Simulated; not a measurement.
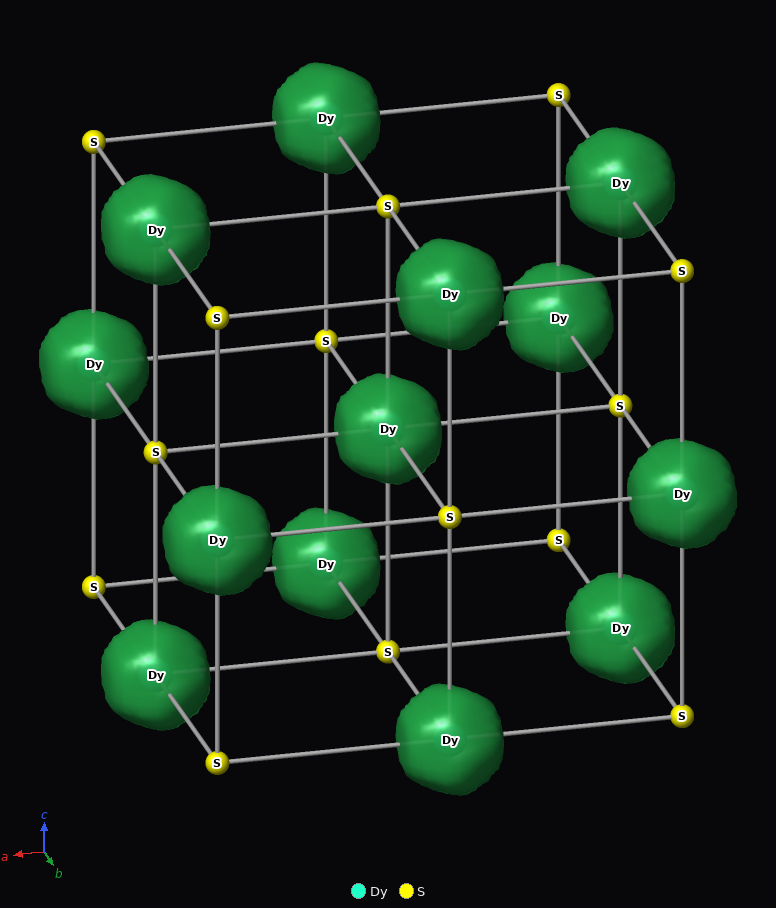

DyS. Isosurface of the spin density (up minus down) at +0.6 e/Å³ (green), seen at an oblique angle. Sticks mark near contacts.

Space group Fm-3m; started from the rocksalt prototype, which need not be the ambient phase; changed on purpose from its base cell (volume × 1.040); the SCF solution may not be the lowest one; Hubbard U of 6 eV on Dy f only; the program warned that the occupations lower the symmetry; spin-polarised.

Level of theory: DFT PBE+U, scalar-relativistic, plane waves, PAW.

Core electrons are frozen (PAW), and the valence fields are smoothed inside the atomic spheres.

Q: Where is the spin, and how is it ordered?

A: The largest spin moments sit on Dy: +4.0 μB (×4) in one cell of 8 atoms: parallel main moments, as the calculation's own cell holds one site of this kind. The cell of the calculation (2 atoms) carries 4.0 μB of net spin moment.

Run time: the PBE+U single point behind this (2 atoms in its input) needed 66 s on 2 threads of Arm Neoverse V2, with a peak memory of 1.3 GiB. The host was shared, so the time is rough. The program was a development build.
